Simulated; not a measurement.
# What a change does: single-point calculation on AlN

System: AlN (Pm-3m, 2 atoms in the cell).
Method of the first run: DFT PBE, scalar-relativistic, plane waves, PAW, no spin polarisation.

Text and figures count atoms from 1; the logs count them from 0 in places.

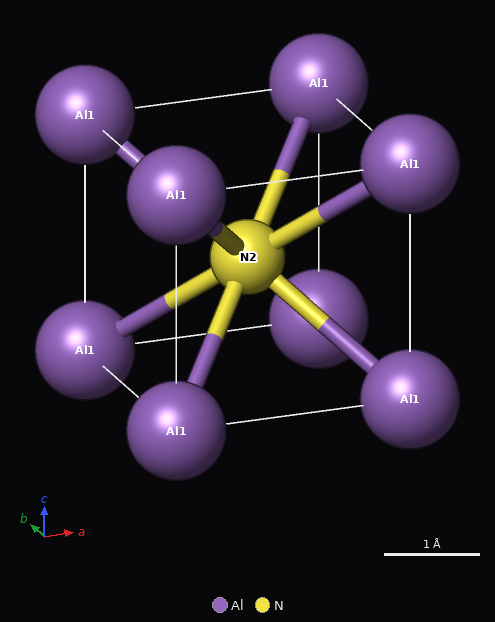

Fig. 1: The structure as given in the input (ball-and-stick view of the cell of the calculation, seen at an oblique angle; atoms are numbered from 1 in the order of the input). An atom can appear more than once, as a periodic image. Near neighbours in the periodic cell (some may lie outside the picture): Al has 8 N at 2.31 Å; N has 8 Al at 2.31 Å.

**Input file, the first run**
```yaml
crystal:
  lattice:
    - [2.6643555061, 0.0, 0.0]
    - [0.0, 2.6643555061, 0.0]
    - [0.0, 0.0, 2.6643555061]
  atoms:
    - { symbol: Al, position: [0.0, 0.0, 0.0] }
    - { symbol: "N", position: [0.5, 0.5, 0.5] }
basis:
  ecutwfc: 420
kpoints:
  mp_grid: { grid: [6, 6, 6] }
hamiltonian:
  xc: pbe
scf:
  occupations: { method: gaussian, width: 0.05 }
output:
  forces: true
  stress: true
  eigenvalues: true
```

Launched with:
```bash
dft run input.yaml --threads 1 --pin off --max-ram 1228MiB --backend cpu --events-out ev --progress --plain --runs-dir out
```

Hardware: 1 thread of Intel Xeon @ 2.90GHz (Ice Lake), 192 GiB of memory available, shared host.

**Output, shortened to warnings, some set-up lines, iterations and results (the first run)**
```
Basis set: ecut = 420 eV, 365 PW (Γ), exchange–correlation on 36×36×36 points (8 copies of the dense FFT grid, shifted against one another)
Symmetry: 48 space group operations
k-points: 20 of 216
Initial density: superposition of atomic densities (neutral atoms: chi_scale 0, normalization atom), corrected by the library's trained network
[...]
SCF iter   1: F=—  HF=-920.769865 eV  |F-HF|=—  |Δ(HF+E_count)|=         —  Δρ=5.82e-3  dr2=7.06e-3  ethr=1.77e-3  ⟨swp⟩=5.0  Hψ=1106  notcnv=0
SCF iter   2: F=—  HF=-920.768127 eV  |F-HF|=—  |Δ(HF+E_count)|=   1.74e-3  Δρ=1.69e-3  dr2=6.21e-4  ethr=8.83e-5  ⟨swp⟩=1.2  Hψ=324  notcnv=0
SCF iter   3: F=—  HF=-920.768063 eV  |F-HF|=—  |Δ(HF+E_count)|=   6.47e-5  Δρ=4.09e-4  dr2=2.23e-5  ethr=7.77e-6  ⟨swp⟩=2.0  Hψ=210  notcnv=0
SCF iter   4: F=—  HF=-920.768071 eV  |F-HF|=—  |Δ(HF+E_count)|=   7.97e-6  Δρ=2.43e-4  dr2=1.40e-5  ethr=2.79e-7  ⟨swp⟩=2.2  Hψ=220  notcnv=0
SCF iter   5: F=—  HF=-920.768069 eV  |F-HF|=—  |Δ(HF+E_count)|=   1.81e-6  Δρ=1.25e-4  dr2=3.77e-6  ethr=1.76e-7  ⟨swp⟩=1.0  Hψ=160  notcnv=0
SCF iter   6: F=—  HF=-920.768068 eV  |F-HF|=—  |Δ(HF+E_count)|=   6.28e-7  Δρ=3.26e-5  dr2=2.54e-7  ethr=4.71e-8  ⟨swp⟩=1.1  Hψ=163  notcnv=0
SCF iter   7: F=-920.768068 eV  HF=-920.768068 eV  |F-HF|=1.94e-9  |Δ(HF+E_count)|=   3.88e-8  Δρ=3.24e-6  dr2=2.54e-9  ethr=1.25e-9  ⟨swp⟩=3.8  Hψ=444  notcnv=0
SCF 1 converged in 7 iterations: F = -920.768068 eV  dr2 = 2.54e-9
SCF converged after 7 iterations
Free energy (F): -920.768068 eV
Harris-Foulkes:  -920.768068 eV  (|F-HF|=1.94e-9)
Internal energy: -920.766273 eV  (E = F + TS)
E sigma→0 (E₀):  -920.767171 eV
Entropy (-TS):   -0.001795 eV (-0.898 meV/atom)
Fermi energy:    11.292191 eV
--- Per-component energies (eV) ---
  E_band       = 34.118914
  E_kinetic    = 154.583851
  E_local      = -173.196536  (includes V_loc(G=0)·N_el)
  E_nonlocal   = 54.519905
  E_hartree    = 63.243467
  E_xc         = -100.731518
  E_vxc        = -106.691512  (∫ρ·V_xc dr)
  E_paw        = -593.490546  (= ΣΔE_a)
  E_vpaw       = -21.583062  (= ΣTr[D̂ρ^β])
  E_aug_tail   = 0.000089  (compensation charges beyond the density's cutoff)
  E_ewald      = -325.694986
  E_smearing   = -0.001795  (= −TS)
  E_closure    = 0.000000  (closes the sum)
  Σ components = -920.768068   (vs F -920.768068, Δ=0.00e0)
--- Forces (eV/Å), atoms counted from 1 ---
  atom   1  Al    -0.00000000    -0.00000000    -0.00000000
  atom   2  N     -0.00000000    -0.00000000     0.00000000
  max |Σ_I F_I| component: 1.13e-30 eV/Å
--- Stress (GPa, compression-positive) ---
      -10.072352       0.000000      -0.000000
       -0.000000     -10.072352       0.000000
        0.000000       0.000000     -10.072352
  P = ⅓ Tr σ = -10.0724 GPa (-100.724 kbar)
```

For the second run the input was changed thus:
```diff
-    - [2.6643555061, 0.0, 0.0]
-    - [0.0, 2.6643555061, 0.0]
-    - [0.0, 0.0, 2.6643555061]
+    - [2.6102169726, 0.0, 0.0]
+    - [0.0, 2.6102169726, 0.0]
+    - [0.0, 0.0, 2.6102169726]
```

Predict how the results change.

With the same functional and potentials, the second run lies 19.9 meV per atom lower. The pressure goes from −10.07 to −0.23 GPa. The volume per atom goes from 9.46 to 8.89 Å³. The cell is scaled evenly with the atoms at fixed fractional positions, so −ΔP/Δ ln V estimates the bulk modulus midway between the two volumes: about 160 GPa. The SCF takes 6 iterations against 7.

**Output, shortened to warnings, some set-up lines, iterations and results (the second run)**
```
Basis set: ecut = 420 eV, 365 PW (Γ), exchange–correlation on 36×36×36 points (8 copies of the dense FFT grid, shifted against one another)
Symmetry: 48 space group operations
k-points: 20 of 216
Initial density: superposition of atomic densities (neutral atoms: chi_scale 0, normalization atom), corrected by the library's trained network
[...]
SCF iter   1: F=—  HF=-920.809352 eV  |F-HF|=—  |Δ(HF+E_count)|=         —  Δρ=5.76e-3  dr2=6.50e-3  ethr=1.77e-3  ⟨swp⟩=4.8  Hψ=1099  notcnv=0
SCF iter   2: F=—  HF=-920.807831 eV  |F-HF|=—  |Δ(HF+E_count)|=   1.52e-3  Δρ=1.80e-3  dr2=6.61e-4  ethr=8.13e-5  ⟨swp⟩=1.2  Hψ=325  notcnv=0
SCF iter   3: F=—  HF=-920.807723 eV  |F-HF|=—  |Δ(HF+E_count)|=   1.08e-4  Δρ=2.77e-4  dr2=6.40e-6  ethr=8.27e-6  ⟨swp⟩=2.1  Hψ=213  notcnv=0
SCF iter   4: F=—  HF=-920.807811 eV  |F-HF|=—  |Δ(HF+E_count)|=   8.79e-5  Δρ=2.21e-5  dr2=6.99e-8  ethr=8.00e-8  ⟨swp⟩=2.1  Hψ=242  notcnv=0
SCF iter   5: F=-920.807811 eV  HF=-920.807811 eV  |F-HF|=1.07e-10  |Δ(HF+E_count)|=   3.49e-9  Δρ=1.42e-6  dr2=1.45e-10  ethr=8.73e-10  ⟨swp⟩=2.1  Hψ=212  notcnv=0
SCF iter   6: F=-920.807811 eV  HF=-920.807811 eV  |F-HF|=1.48e-12  |Δ(HF+E_count)|=  8.00e-11  Δρ=1.20e-7  dr2=2.39e-12  ethr=1.81e-12  ⟨swp⟩=1.1  Hψ=509  notcnv=0
SCF 1 converged in 6 iterations: F = -920.807811 eV  dr2 = 2.39e-12
SCF converged after 6 iterations
Free energy (F): -920.807811 eV
Harris-Foulkes:  -920.807811 eV  (|F-HF|=1.48e-12)
Internal energy: -920.806200 eV  (E = F + TS)
E sigma→0 (E₀):  -920.807005 eV
Entropy (-TS):   -0.001611 eV (-0.805 meV/atom)
Fermi energy:    12.234968 eV
--- Per-component energies (eV) ---
  E_band       = 39.400289
  E_kinetic    = 157.498025
  E_local      = -167.218642  (includes V_loc(G=0)·N_el)
  E_nonlocal   = 54.663995
  E_hartree    = 62.101432
  E_xc         = -101.594069
  E_vxc        = -107.832936  (∫ρ·V_xc dr)
  E_paw        = -593.806805  (= ΣΔE_a)
  E_vpaw       = -21.913132  (= ΣTr[D̂ρ^β])
  E_aug_tail   = 0.000091  (compensation charges beyond the density's cutoff)
  E_ewald      = -332.450228
  E_smearing   = -0.001611  (= −TS)
  E_closure    = 0.000000  (closes the sum)
  Σ components = -920.807811   (vs F -920.807811, Δ=0.00e0)
--- Forces (eV/Å), atoms counted from 1 ---
  atom   1  Al     0.00000000    -0.00000000    -0.00000000
  atom   2  N      0.00000000     0.00000000     0.00000000
  max |Σ_I F_I| component: 1.03e-29 eV/Å
--- Stress (GPa, compression-positive) ---
       -0.229392       0.000000       0.000000
        0.000000      -0.229392       0.000000
        0.000000       0.000000      -0.229392
  P = ⅓ Tr σ = -0.2294 GPa (-2.294 kbar)
```

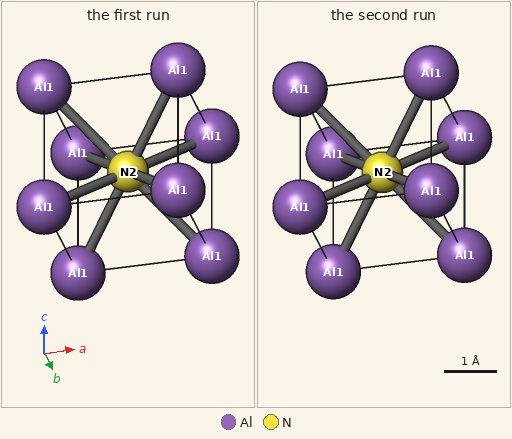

Fig. 2: The two input geometries at one scale (ball-and-stick view of the cell of the calculation, seen at an oblique angle). The atoms keep their places relative to the cell (all moves are under 0.005 Å). The volume changes by −6.0 %, with a = b = c 2.664 → 2.610 Å (−2.0 %). Among the contacts that change: Al1–N2 2.307 → 2.261 Å.

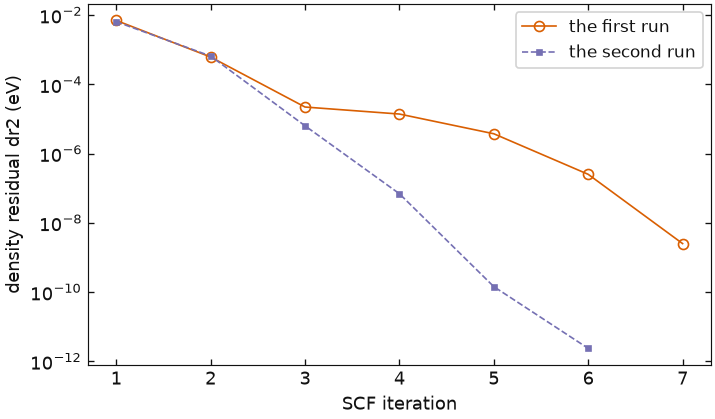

Fig. 3: Convergence of the two runs: density residual dr2 against the SCF iteration. The first run takes 7 iterations in all, and the second run takes 6.

**The two runs side by side**

```csv
quantity,the first run,the second run
outcome,converged,converged
free energy per atom (eV),−460.3840,−460.4039
"energy per atom, smearing taken to zero (eV)",−460.3836,−460.4035
gap on the mesh (eV),0.00,0.00
pressure (GPa),−10.07,−0.23
volume per atom (Å³),9.46,8.89
largest force (eV/Å),0.000,0.000
SCF iterations,7,6
irreducible k-points,20,20
plane waves at Γ,365,365
```

For the first run: The cell is under a tension of 10.1 GPa at this level, so it is not at its volume of zero pressure.

Timing: of two timed runs behind this (PBE single point; inputs of 2 atoms), the shorter took 0.5 s of wall time and the longer 0.53 s, on one thread of Intel Xeon Platinum 8375C (Ice Lake). The machines were shared, and the program was a development build.
